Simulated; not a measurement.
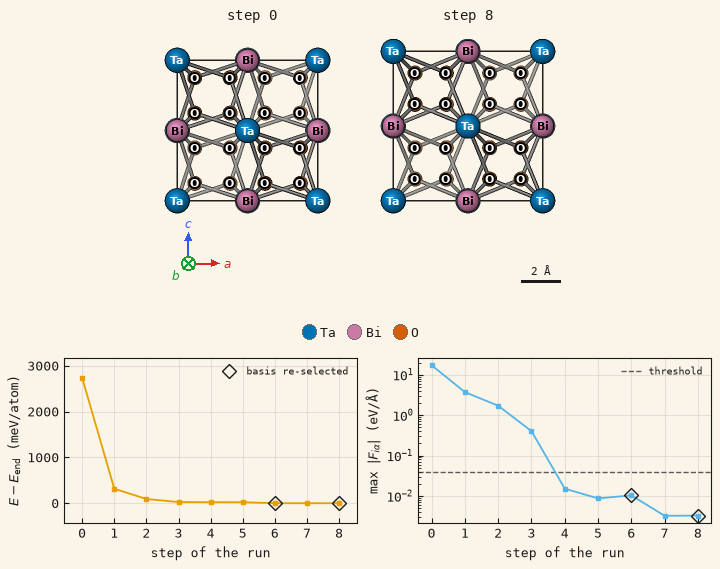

First and last geometry of a relaxation of a crystal of TaBiO4 (a generated structure, set up in F-43m) (coarse preliminary run), with the history of the run. A ball-and-stick model of the conventional cell (4 times the calculation's cell), seen along the b axis. Lengths and directions refer to the drawn axes.

These are results of an electronic-structure code, DFT PBE, scalar-relativistic, plane waves, PAW, not measurements. (plane-wave cutoff 420 eV; k-point mesh 4 × 4 × 4; occupations gaussian; smearing width 0.1 eV; no spin polarisation; cell and atoms relaxed; force threshold 0.04 eV/Å; at most 70 steps)

Did the run converge, and what did it change?

It converged. The largest moves relative to the cell, 0.29 Å, are those of O atoms. Bi and Ta stay in place. Cell: a = b = c 7.354 → 7.819 Å (+6.3 %). Volume +20.2 %. Among the contacts that change: Bi–O 1.579 → 1.965 Å, O–Ta 3.051 → 3.205 Å. The space group stays F-43m (No. 216). The energy falls by 2738 meV per atom in 6 accepted moves (8 points after the start). The largest force component goes from 17 to 0.0033 eV/Å. The pressure goes from 94.47 to 0.27 GPa. The SCF was repeated twice at an unchanged geometry on a basis and grid sized afresh for the cell, which shifted the energy by 21.3 meV per atom at most.

Timing: the PBE cell relaxation behind this (6 atoms in its input) took 26 s of wall time on one thread of Intel Xeon Platinum 8375C (Ice Lake), with a peak memory of 0.4 GiB. Command: `dft run input.yaml --threads 1 --pin off --max-ram 2560MiB --backend cpu --events-out ev --progress --plain --runs-dir out`. The host was shared, so the time is rough. The program was a development build.
